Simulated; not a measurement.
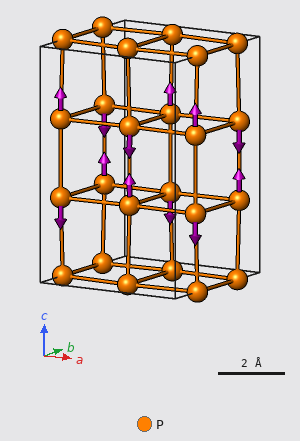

Phonons of crystalline P (a generated structure), space group Cmmm (No. 65), at the zone centre. The optical levels lie at 93i, 90i, 61, 160, 162, 164, 165, 178, 215, 227, 237, 253, 264, 301, 303 cm⁻¹. One mode is drawn. The purple arrows give the relative displacements of the atoms. Style: ball-and-stick. Shown: the conventional cell (2 times the calculation's cell), from a free direction. Lengths and directions refer to the drawn axes.

Computed with an electronic-structure code, DFT PBE, scalar-relativistic, plane waves, PAW. Set-up: plane-wave cutoff 420 eV; k-point mesh 10 × 10 × 6; occupations fermi dirac; smearing width 0.15 eV; no spin polarisation.

The frequencies depend somewhat on the k-mesh and the smearing.

### Which of these frequencies is the drawn mode's?

The level at 303 cm⁻¹. This is the B₂u mode, the highest optical level (2 lower levels are imaginary, so the structure is unstable), infrared-active by symmetry. The P (4i) atoms hardly move; all motion is along c; atoms of one kind move against one another, with no net shift of their sublattice; it stretches the P–P bonds (2.47 Å). In this calculation the crystal has no gap, so free carriers would screen its infrared response.

Run time: the PBE phonon run behind this took 15 min (wall time) on one thread of Intel Xeon at 2.5 GHz (Skylake/Cascade Lake), with a peak memory of 1.5 GiB. Launch command: `dft run input.yaml --threads 1 --pin off --max-ram 2560MiB --backend cpu --events-out ev --progress --plain --runs-dir out`. The host was shared, so the time is rough. The program was a development build.
